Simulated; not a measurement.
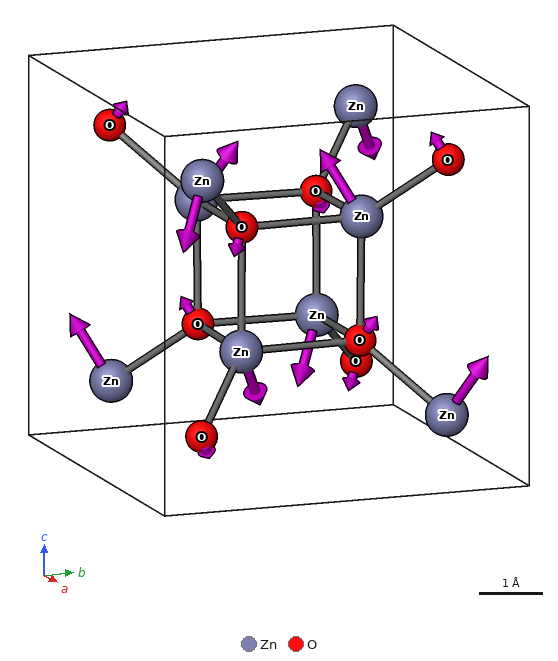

One vibrational mode of solid ZnO (a generated structure) at the zone centre. The purple arrows are the displacements of the atoms (eigenvector over the root of the mass), of arbitrary overall length and sign. A ball-and-stick model of the conventional cell (2 times the calculation's cell), seen slightly off an axis. Lengths and directions refer to the drawn axes.

Theory: DFT PBE, scalar-relativistic, plane waves, PAW.

Input file:
```yaml
crystal:
  lattice:
    - [-3.1353074765, 3.1353074765, 3.1353074765]
    - [3.1353074765, -3.1353074765, 3.1353074765]
    - [3.1353074765, 3.1353074765, -3.1353074765]
  atoms:
    - { symbol: Zn, position: [0.3296092822, 0.3296092822, 0.3296092822] }
    - { symbol: Zn, position: [0.0, 0.0, 0.6703907178] }
    - { symbol: Zn, position: [0.0, 0.6703907178, 0.0] }
    - { symbol: Zn, position: [0.6703907178, 0.0, 0.0] }
    - { symbol: O, position: [0.6762741685, 0.6762741685, 0.6762741685] }
    - { symbol: O, position: [0.0, 0.0, 0.3237258315] }
    - { symbol: O, position: [0.0, 0.3237258315, 0.0] }
    - { symbol: O, position: [0.3237258315, 0.0, 0.0] }
basis:
  ecutwfc: 420
kpoints:
  mp_grid: { grid: [6, 6, 6] }
hamiltonian:
  xc: pbe
scf:
  occupations: { method: fixed }
output:
  eigenvalues: true
phonons:
  method: dfpt
  dielectric: true
  rigid_motions: translations
  eigenvectors: true
```

Run as
```bash
dft run input.yaml --threads 1 --pin off --max-ram 2560MiB --backend cpu --events-out ev --progress --plain --runs-dir out
```

Frequencies are those without the non-analytic (LO–TO) term.

**What mode is this, and where does it lie in the spectrum?**

This is the E mode (doubly degenerate; one member of the set is drawn) at 122 cm⁻¹, optical level 2 of 9, counted from below, Raman-active by symmetry. Atoms of one kind move against one another, with no net shift of any sublattice; it mainly bends the O–Zn bonds; the kinetic energy is shared as Zn 98 %, O 2 %.

Run time: the PBE phonon run behind this needed 5.5 min of wall time on one thread of Arm Neoverse V2, with a peak memory of 1.7 GiB. The host was shared with other jobs. The program was a development build.
